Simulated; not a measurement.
Consider SnPbSe2.

```
Sn Pb Se
1.0
     5.52009    0.00000    0.00000
     0.00000    5.52009    0.00000
     0.00000    0.00000    3.78475
Sn Pb Se
1 1 2
Direct
  0.00000 0.00000 0.00000
  0.50000 0.50000 0.50000
  0.50000 0.00000 0.00000
  0.00000 0.50000 0.00000
```

Space group P4/mmm; a structure generated by program, which may or may not match a known phase.

Method: DFT PBE, scalar-relativistic, plane waves, PAW.

Predict the valence pseudo-density and electron localisation function between the atoms.

Answer. Sn–Se (2.76 Å): the density is about 0.34 e/Å³ at the midpoint; the ELF is about 0.45 at the midpoint.
Pb–Se (3.35 Å): ρ is about 0.13 e/Å³ halfway; the ELF is about 0.20 at the midpoint.

Does the calculation give a band gap?

Answer. It has no gap at the Fermi level in this calculation.

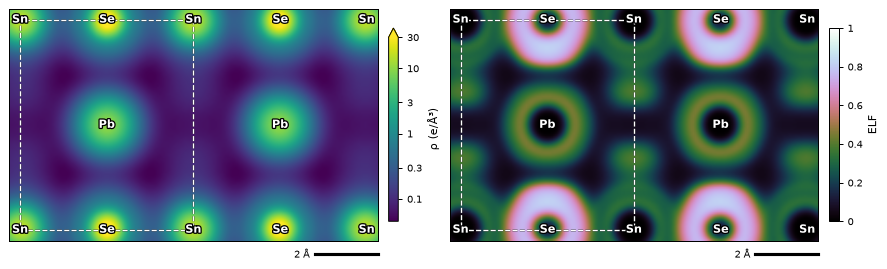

Computed valence pseudo-density and electron localisation function on the (011̄) plane of the conventional cell, in this order. 

In a PAW calculation such maps are meaningful between the atoms, not at the nuclei.

Run time: the PBE cell relaxation behind this (4 atoms in its input) took 93 s of wall time on one thread of Arm Neoverse V2, with a peak memory of 0.61 GiB. Command: `dft run input.yaml --threads 1 --pin off --max-ram 2048MiB --backend cpu --events-out ev --progress --plain --runs-dir out`. The host was shared with other jobs. The program was a development build.
